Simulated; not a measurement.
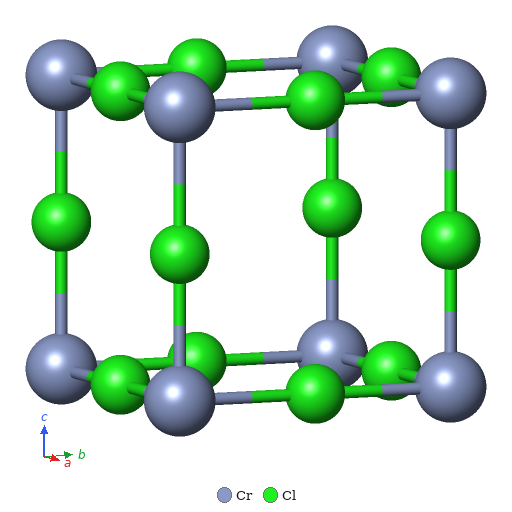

System: CrCl₃, space group Pm-3m (No. 221) (cell built by us, not taken from a database). The picture shows the cell.

The given structure:
```xyz
4
Lattice="4.8025 0.0000 0.0000 0.0000 4.8025 0.0000 0.0000 0.0000 4.8025" Properties=species:S:1:pos:R:3 pbc="T T T"
Cr    0.0000    0.0000    0.0000
Cl    2.4013    0.0000    0.0000
Cl    0.0000    0.0000    2.4013
Cl    0.0000    2.4013    0.0000
```

Method: plane-wave density functional theory, PAW datasets, Gaussian smearing 0.05 eV: several starts of the open shells under a Hubbard U at the geometry and magnetic order given; energies are counted from the lowest state found. Level: PBE+U, collinear spin. Hubbard U_eff: Cr 3.7 eV.

```json
{"setting": "PAW set", "value": "soft_2"}
{"setting": "wave cutoff", "value": "420 eV"}
{"setting": "k mesh of first row", "value": "4×4×4"}
```

Key: 1 = carried from the relaxation (signs u) 3.3 μB; 2 = from atoms, symmetry kept, no search for lower states (signs u) 3.3 μB; 3 = from atoms, default search (signs u) 3.3 μB; 4 = from atoms, wider search (signs u) 3.3 μB.

What does the calculation give for the energy relative to the first start of each start?

Among these starts the lowest is no. 1; the next, no. 2, is 1.97 meV/atom higher.

```tsv
start	energy relative to the first start (meV/atom)	largest moment (μB)	pressure (GPa)
no. 1	0.00	3.035	0.30
no. 2	1.97	2.983	-0.14
no. 3	1.97	2.983	-0.15
no. 4	1.97	2.983	-0.15
```

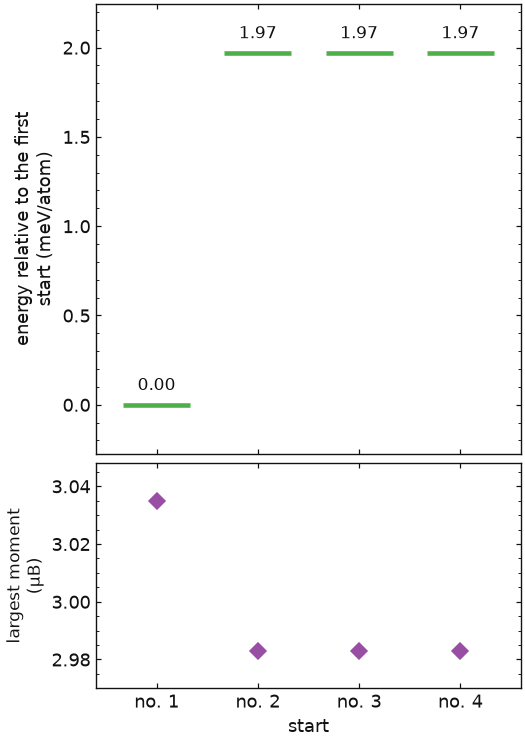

Cost: 4 of the runs behind this (PBE+U single point; inputs of 4 atoms) took 3.8 to 13 s of wall time each, on 2 threads of Arm Neoverse V2. Launch command: `dft run input.yaml --threads 2 --pin off --max-ram 2662MiB --backend cpu --events-out ev --progress --plain --runs-dir out`. The hosts were shared with other jobs. The program was a development build.
